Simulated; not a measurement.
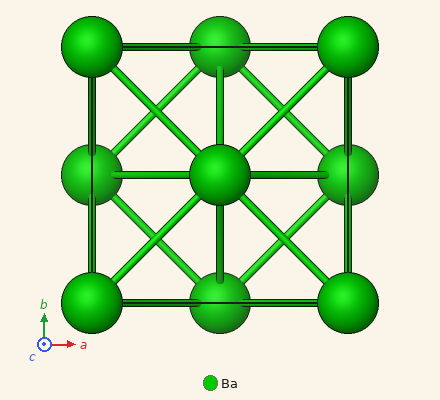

Ba (Fm-3m, No. 225): a calculation's starting geometry; the starting structure was generated, so it need not be a known form of this composition.

```
Ba
1.0
     6.43934    0.00000    0.00000
     0.00000    6.43934    0.00000
     0.00000    0.00000    6.43934
Ba
4
Direct
  0.00000 0.00000 0.00000
  0.00000 0.50000 0.50000
  0.50000 0.00000 0.50000
  0.50000 0.50000 0.00000
```

Q: What will a dark-field STEM-like image along [001] show? Simulation: incoherent imaging, intensity Z^1.8 per atom, probe width 1.30 Å, thin sample. The probe carries 25 % of its weight in a tail 2.5 times as wide. Shot noise and a slight drift were added.

A: The columns repeat on a square net with a repeat of 3.22 Å (plane group p4mm). All columns are alike (Ba). The shortest distance between visible columns is 3.22 Å in projection. Along the beam the structure repeats every 6.44 Å (by the cell; the image doesn't show it).

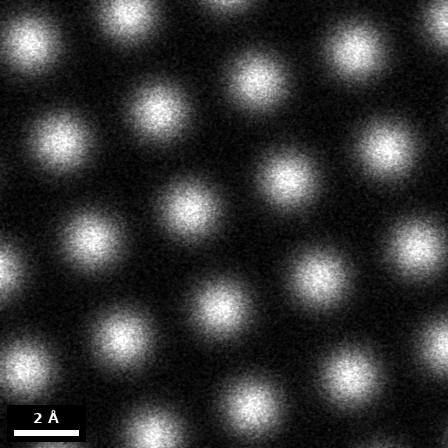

The simulated image.

Run time: the r2SCAN single point behind this took 18 s (wall time) on 2 threads (processor not recorded). The program was a development build.
